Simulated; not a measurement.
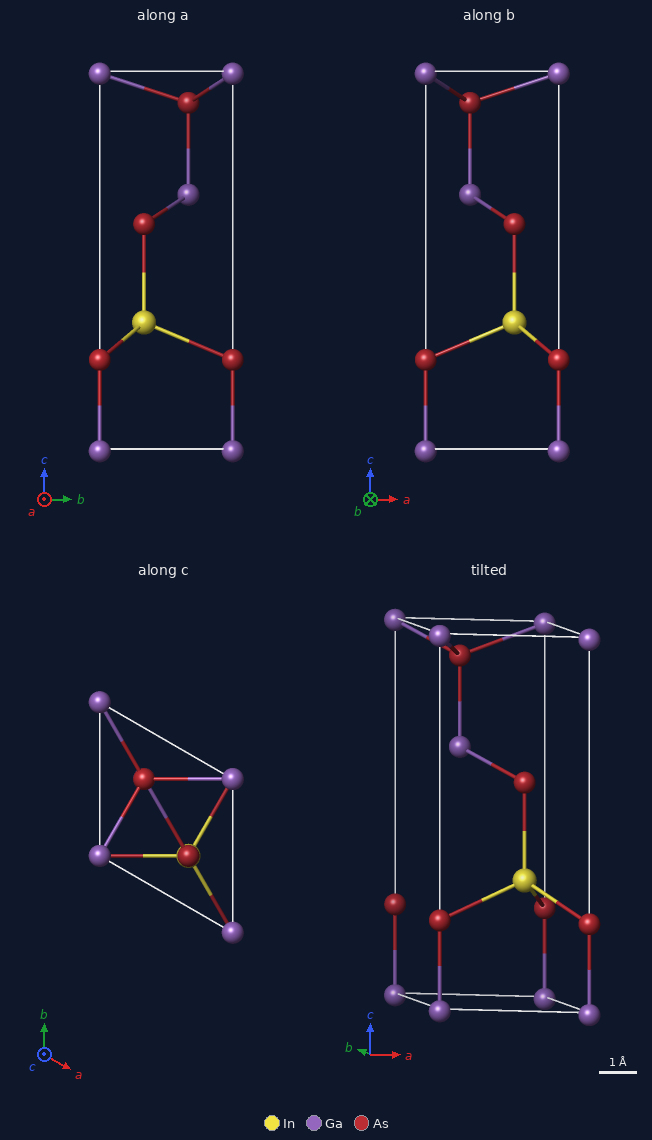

Structure drawing (ball-and-stick), viewed along the a axis, along the b axis, along the c axis and slightly off an axis. Atoms at the boundary of the conventional unit cell (the box) are drawn once for each face, edge or corner they touch.

Lattice parameters: a = 4.166 Å, b = 4.166 Å, c = 10.242 Å, α = 90.00°, β = 90.00°, γ = 120.00°. Put a along x and b in the xy plane.

Convert the drawing into a POSCAR file, with free fractional coordinates to two decimals.

Answer.
```
In Ga As
1.0
     4.166    0.000    0.000
    -2.083    3.608    0.000
     0.000    0.000   10.242
In Ga As
1 2 3
Direct
  0.6667 0.3333 0.33
  0.00 0.00 0.99
  0.3333 0.6667 0.67
  0.00 0.00 0.24
  0.6667 0.3333 0.60
  0.3333 0.6667 0.9166
```

It derives from a structure type filled with these elements by a generator (whether the compound takes this form wasn't checked). Earlier steps of the study may have refined or changed the cell and positions. It went into a calculation with the program.

Cost: the PBE single point behind this (12 atoms in its input) took 20 s of wall time on one thread of Arm Neoverse V2, with a peak memory of 0.58 GiB. The host was shared, so the time is rough. The program was a development build.
